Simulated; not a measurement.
## Two runs on CuO

System: CuO (F-43m, 2 atoms in the cell).
Method of run A: DFT with PBE, PAW plane waves, spin-polarised.

The structure is a generated one, with these elements put on the sites of a known structure type; it need not be a known phase. Text and figures count atoms from 1; the logs count them from 0 in places.

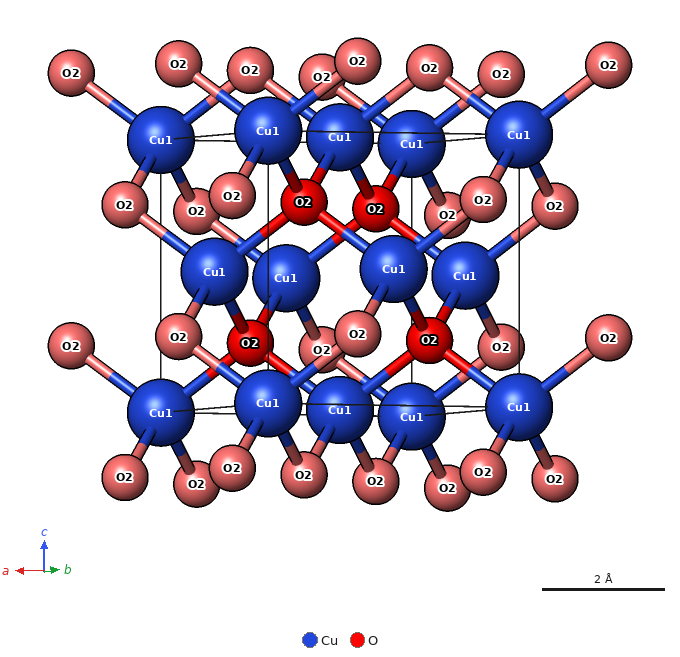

The structure as given in the input (ball-and-stick view of the cell 4 times as large as that of the calculation, set on its symmetry axes, seen at an oblique angle; neighbours outside the cell are drawn fainter; atoms are numbered from 1 in the order of the input).

**The input, run A**
```yaml
crystal:
  lattice:
    - [0.0, 2.25062572, 2.25062572]
    - [2.25062572, 0.0, 2.25062572]
    - [2.25062572, 2.25062572, 0.0]
  atoms:
    - { symbol: Cu, position: [0.0, 0.0, 0.0] }
    - { symbol: O, position: [0.25, 0.25, 0.25] }
kpoints:
  mp_grid: { grid: [7, 7, 7], shift: [0, 0, 0] }
magnetization:
  spin_polarized: true
scf:
  occupations: { method: fermi_dirac, width: 0.0862 }
hamiltonian:
  pseudopotentials: { kind: paw }
  xc: pbe
basis:
  ecutwfc: 420
output:
  forces: true
  stress: true
  eigenvalues: true
```

Command:
```bash
dft run input.yaml --threads 1 --pin off --max-ram 2560MiB --backend cpu --events-out ev --progress --plain --runs-dir out
```

Hardware: 1 thread of Intel Xeon (Granite Rapids), 192 GiB of memory available, shared host.

**Output, shortened to warnings, some set-up lines, iterations and results (run A)**
```
Basis set: ecut = 420 eV, 459 PW (Γ), exchange–correlation on 48×48×48 points (8 copies of the dense FFT grid, shifted against one another)
Symmetry: 24 space group operations
k-points: 20 of 343 (time reversal used)
Initial density: superposition of atomic densities (chi_scale 0.1, normalization cell, long waves kept (reshape's long-wave potential 0.00 eV rms))
[...]
SCF iter   1: F=—  HF=-7190.465023 eV  |F-HF|=—  |Δ(HF+E_count)|=         —  Δρ=8.46e-2 (↑7.33e-2 ↓8.46e-2)  dr2=9.43e-2  dr2_m=1.23e0  M=1.067 μB ∫|m|=1.067 μB  ethr=5.02e-4 …
SCF iter   2: F=—  HF=-7190.806250 eV  |F-HF|=—  |Δ(HF+E_count)|=         —  Δρ=2.90e-2 (↑2.90e-2 ↓2.56e-2)  dr2=1.12e-1  dr2_m=7.50e-2  M=0.721 μB ∫|m|=0.734 μB  β_m=0.30  …
SCF iter   3: F=—  HF=-7190.875128 eV  |F-HF|=—  |Δ(HF+E_count)|=   6.89e-2  Δρ=2.47e-2 (↑2.47e-2 ↓1.49e-2)  dr2=8.33e-2  dr2_m=3.36e-2  M=0.704 μB ∫|m|=0.720 μB  β_m=0.60  …
SCF iter   4: F=—  HF=-7190.979139 eV  |F-HF|=—  |Δ(HF+E_count)|=   1.04e-1  Δρ=2.03e-2 (↑1.43e-2 ↓2.03e-2)  dr2=7.39e-2  dr2_m=3.83e-2  M=0.610 μB ∫|m|=0.628 μB  β_m=0.69  …
SCF iter   5: F=—  HF=-7190.987585 eV  |F-HF|=—  |Δ(HF+E_count)|=   8.45e-3  Δρ=9.78e-3 (↑4.86e-3 ↓9.78e-3)  dr2=5.07e-3  dr2_m=1.04e-2  M=0.500 μB ∫|m|=0.519 μB  β_m=0.84  …
[... 5 lines ...]
SCF iter  11: F=—  HF=-7190.996693 eV  |F-HF|=—  |Δ(HF+E_count)|=   1.38e-4  Δρ=2.20e-4 (↑2.20e-4 ↓1.94e-4)  dr2=4.90e-6  dr2_m=7.71e-6  M=-0.021 μB ∫|m|=0.022 μB  β_m=0.94  …
SCF iter  12: F=—  HF=-7190.996705 eV  |F-HF|=—  |Δ(HF+E_count)|=         —  Δρ=1.38e-5 (↑1.38e-5 ↓1.38e-5)  dr2=1.48e-7  dr2_m=0.00e0  M=0.000 μB ∫|m|=0.000 μB  β_m=0.94  …
SCF iter  13: F=—  HF=-7190.996705 eV  |F-HF|=—  |Δ(HF+E_count)|=   3.35e-7  Δρ=5.15e-5 (↑5.15e-5 ↓5.15e-5)  dr2=1.89e-6  dr2_m=0.00e0  M=0.000 μB ∫|m|=0.000 μB  β_m=0.94  …
SCF iter  14: F=-7190.996704 eV  HF=-7190.996705 eV  |F-HF|=2.50e-8  |Δ(HF+E_count)|=   3.51e-7  Δρ=5.72e-6 (↑5.72e-6 ↓5.72e-6)  dr2=1.57e-8  dr2_m=0.00e0  M=0.000 μB …
SCF 1 converged in 14 iterations: F = -7190.996704 eV  dr2 = 1.57e-8
SCF converged after 14 iterations
Magnetization: 0.0000 μB (12.5000 up, 12.5000 down)
Absolute magnetization: 0.0000 μB (∫|ρ↑−ρ↓|)
Spin contamination: 0.0000 ħ² per cell (⟨S²⟩ above its minimum at these occupations)
Per-site moments (μB) at R_I (Å): [(0.0, 0.8040033572713903), (0.0, 0.8040033572713903)]
Free energy (F): -7190.996704 eV
Harris-Foulkes:  -7190.996705 eV  (|F-HF|=2.50e-8)
Internal energy: -7190.939771 eV  (E = F + TS)
E sigma→0 (E₀):  -7190.968238 eV
Entropy (-TS):   -0.056934 eV (-28.467 meV/atom)
Fermi energy:    10.017798 eV
--- Per-component energies (eV) ---
  E_band       = -471.764858
  E_kinetic    = 469.810907
  E_local      = -5141.754752  (includes V_loc(G=0)·N_el)
  E_nonlocal   = 439.652374
  E_hartree    = 2225.942945
  E_xc         = -161.277516
  E_vxc        = -206.978130  (∫ρ·V_xc dr)
  E_paw        = -1819.435944  (= ΣΔE_a)
  E_vpaw       = -484.372344  (= ΣTr[D̂ρ^β])
  E_aug_tail   = 0.002954  (compensation charges beyond the density's cutoff)
  E_ewald      = -3203.880737
  E_smearing   = -0.056934  (= −TS)
  E_closure    = -0.000000  (closes the sum)
  Σ components = -7190.996704   (vs F -7190.996704, Δ=0.00e0)
--- Forces (eV/Å), atoms counted from 1 ---
  atom   1  Cu    -0.00000000    -0.00000000     0.00000000
  atom   2  O      0.00000000    -0.00000000     0.00000000
  max |Σ_I F_I| component: 6.33e-17 eV/Å
--- Stress (GPa, compression-positive) ---
        2.249815      -0.000000      -0.000000
        0.000000       2.249815       0.000000
       -0.000000       0.000000       2.249815
  P = ⅓ Tr σ = 2.2498 GPa (22.498 kbar)
```

The input of run B differs as follows (lines with − go, lines with + come):
```diff
+  hubbard: { sites: [{ species: Cu, l: d, u_eff: 5.0 }], double_counting: fll }
+  dispersion: d3bjatm
```

Predict how the results change.

The total energies belong to different models, so their difference says nothing on which is more stable or more accurate. The net moment of the cell goes from 0.00 to 0.63 μB. The pressure goes from 2.25 to 2.50 GPa. The SCF takes 12 iterations against 14.

**Output, shortened to warnings, some set-up lines, iterations and results (run B)**
```
Basis set: ecut = 420 eV, 459 PW (Γ), exchange–correlation on 48×48×48 points (8 copies of the dense FFT grid, shifted against one another)
Symmetry: 24 space group operations
k-points: 20 of 343 (time reversal used)
Initial density: superposition of atomic densities (chi_scale 0.1, normalization cell, long waves kept (reshape's long-wave potential 0.00 eV rms))
[...]
SCF iter   1: F=—  HF=-7189.911191 eV  |F-HF|=—  |Δ(HF+E_count)|=         —  Δρ=7.29e-2 (↑7.29e-2 ↓6.99e-2)  dr2=9.29e-1  dr2_m=7.64e-1  M=1.006 μB ∫|m|=1.006 μB  …
SCF iter   2: F=—  HF=-7190.202564 eV  |F-HF|=—  |Δ(HF+E_count)|=         —  Δρ=4.81e-2 (↑3.70e-2 ↓4.81e-2)  dr2=1.05e0  dr2_m=5.01e-2  M=0.686 μB ∫|m|=0.705 μB  β_m=0.30  …
SCF iter   3: F=—  HF=-7190.063459 eV  |F-HF|=—  |Δ(HF+E_count)|=   1.39e-1  Δρ=1.93e-2 (↑1.93e-2 ↓1.57e-2)  dr2=5.37e-2  dr2_m=2.26e-2  M=0.664 μB ∫|m|=0.688 μB  β_m=0.32  …
SCF iter   4: F=—  HF=-7190.127690 eV  |F-HF|=—  |Δ(HF+E_count)|=   6.42e-2  Δρ=1.41e-2 (↑1.28e-2 ↓1.41e-2)  dr2=2.97e-2  dr2_m=1.57e-2  M=0.657 μB ∫|m|=0.681 μB  β_m=0.40  …
SCF iter   5: F=—  HF=-7190.208724 eV  |F-HF|=—  |Δ(HF+E_count)|=   8.10e-2  Δρ=1.01e-2 (↑1.01e-2 ↓7.84e-3)  dr2=1.51e-2  dr2_m=6.02e-3  M=0.643 μB ∫|m|=0.665 μB  β_m=0.59  …
SCF iter   6: F=—  HF=-7190.232857 eV  |F-HF|=—  |Δ(HF+E_count)|=   2.41e-2  Δρ=4.48e-3 (↑2.68e-3 ↓4.48e-3)  dr2=6.34e-3  dr2_m=1.03e-3  M=0.645 μB ∫|m|=0.662 μB  β_m=0.56  …
SCF iter   7: F=—  HF=-7190.230998 eV  |F-HF|=—  |Δ(HF+E_count)|=   1.86e-3  Δρ=8.07e-4 (↑6.72e-4 ↓8.07e-4)  dr2=4.83e-6  dr2_m=1.13e-4  M=0.641 μB ∫|m|=0.657 μB  β_m=0.78  …
SCF iter   8: F=—  HF=-7190.231066 eV  |F-HF|=—  |Δ(HF+E_count)|=   6.79e-5  Δρ=1.98e-4 (↑1.98e-4 ↓1.92e-4)  dr2=6.84e-6  dr2_m=5.15e-6  M=0.638 μB ∫|m|=0.654 μB  β_m=0.89  …
SCF iter   9: F=—  HF=-7190.231069 eV  |F-HF|=—  |Δ(HF+E_count)|=   2.98e-6  Δρ=1.24e-4 (↑1.13e-4 ↓1.24e-4)  dr2=1.93e-6  dr2_m=2.42e-6  M=0.637 μB ∫|m|=0.652 μB  β_m=0.94  …
SCF iter  10: F=—  HF=-7190.231070 eV  |F-HF|=—  |Δ(HF+E_count)|=   1.76e-6  Δρ=8.20e-5 (↑3.85e-5 ↓8.20e-5)  dr2=1.11e-6  dr2_m=5.27e-7  M=0.634 μB ∫|m|=0.649 μB  β_m=0.97  …
SCF iter  11: F=-7190.231071 eV  HF=-7190.231071 eV  |F-HF|=1.84e-9  |Δ(HF+E_count)|=   3.40e-7  Δρ=6.91e-6 (↑3.93e-6 ↓6.91e-6)  dr2=3.68e-9  dr2_m=5.65e-9  M=0.632 μB …
SCF iter  12: F=-7190.231071 eV  HF=-7190.231071 eV  |F-HF|=1.09e-9  |Δ(HF+E_count)|=   7.91e-9  Δρ=1.99e-6 (↑7.91e-7 ↓1.99e-6)  dr2=9.13e-10  dr2_m=2.00e-10  M=0.632 μB …
SCF 1 converged in 12 iterations: F = -7190.231071 eV  dr2 = 9.13e-10
SCF converged after 12 iterations
Magnetization: 0.6318 μB (12.8159 up, 12.1841 down)
Absolute magnetization: 0.6470 μB (∫|ρ↑−ρ↓|, with the PAW one-centre terms)
Spin contamination: 0.0014 ħ² per cell (⟨S²⟩ above its minimum at these occupations)
Per-site moments (μB) at R_I (Å): [(0.32112430333759506, 0.8040033572713903), (0.28465742859569115, 0.8040033572713903)]
Free energy (F): -7190.231071 eV
Harris-Foulkes:  -7190.231071 eV  (|F-HF|=1.09e-9)
Internal energy: -7190.188485 eV  (E = F + TS)
E sigma→0 (E₀):  -7190.209778 eV
Entropy (-TS):   -0.042586 eV (-21.293 meV/atom)
Fermi energy:    9.172114 eV
--- Per-component energies (eV) ---
  E_band       = -484.568924
  E_kinetic    = 470.991083
  E_local      = -5156.786909  (includes V_loc(G=0)·N_el)
  E_nonlocal   = 445.352814
  E_hartree    = 2238.970526
  E_xc         = -160.928998
  E_vxc        = -206.515586  (∫ρ·V_xc dr)
  E_hubbard    = 1.078818  (on-site DFT+U / exact-exchange correction)
  E_vhub       = -21.654979  (the Hubbard potential's part of the band-sum identity)
  E_paw        = -1824.523617  (= ΣΔE_a)
  E_vpaw       = -493.897380  (= ΣTr[D̂ρ^β])
  E_aug_tail   = 0.002941  (compensation charges beyond the density's cutoff)
  E_ewald      = -3203.880737
  E_disp       = -0.464405  (pairwise vdW)
  E_smearing   = -0.042586  (= −TS)
  E_closure    = 0.000000  (closes the sum)
  Σ components = -7190.231071   (vs F -7190.231071, Δ=0.00e0)
--- Forces (eV/Å), atoms counted from 1 ---
  atom   1  Cu    -0.00000000    -0.00000000    -0.00000000
  atom   2  O      0.00000000    -0.00000000     0.00000000
  max |Σ_I F_I| component: 7.75e-17 eV/Å
--- Stress (GPa, compression-positive) ---
        2.503340      -0.000000       0.000000
        0.000000       2.503340      -0.000000
        0.000000      -0.000000       2.503340
  P = ⅓ Tr σ = 2.5033 GPa (25.033 kbar)
Occupation matrices written to [file]
```

**The two runs side by side**

| quantity | run A | run B |
| --- | --- | --- |
| outcome | converged | converged |
| free energy per atom (eV) | −3595.4984 | −3595.1155 |
| energy per atom, smearing taken to zero (eV) | −3595.4841 | −3595.1049 |
| net moment of the cell (μB) | 0.00 | 0.63 |
| absolute moment of the cell (μB) | 0.00 | 0.65 |
| pressure (GPa) | 2.25 | 2.50 |
| largest force (eV/Å) | 0.000 | 0.000 |
| SCF iterations | 14 | 12 |
| irreducible k-points | 20 | 20 |
| plane waves at Γ | 459 | 459 |
| wall time (shared host) | 1.3 s | 1.9 s |

For run A: Warnings: spin is on but no starting moments are given; no lower state was ruled out. For run B: Warnings: spin is on but no starting moments are given.
